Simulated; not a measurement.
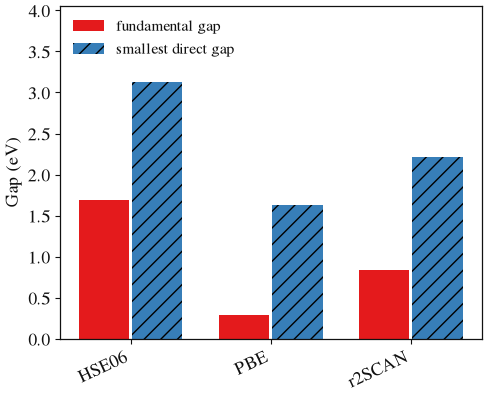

Gaps of SnO2, space group Immm (No. 71), 3 atoms in the cell, fluorite type, shear (xy) strain −1.7%, at several levels of theory on one cell (plane waves and PAW; edges over the mesh and the special points).

How does the gap depend on the level, and does its kind change?

Answer. In rising order: PBE 0.29 eV, r2SCAN 0.84 eV and HSE06 1.69 eV. It is indirect at every level.

Time and hardware: 3 timed runs behind this (inputs of 3 atoms) needed 1.3 to 37 s of wall time each, on 4 threads (processor not recorded). The program was a development build.
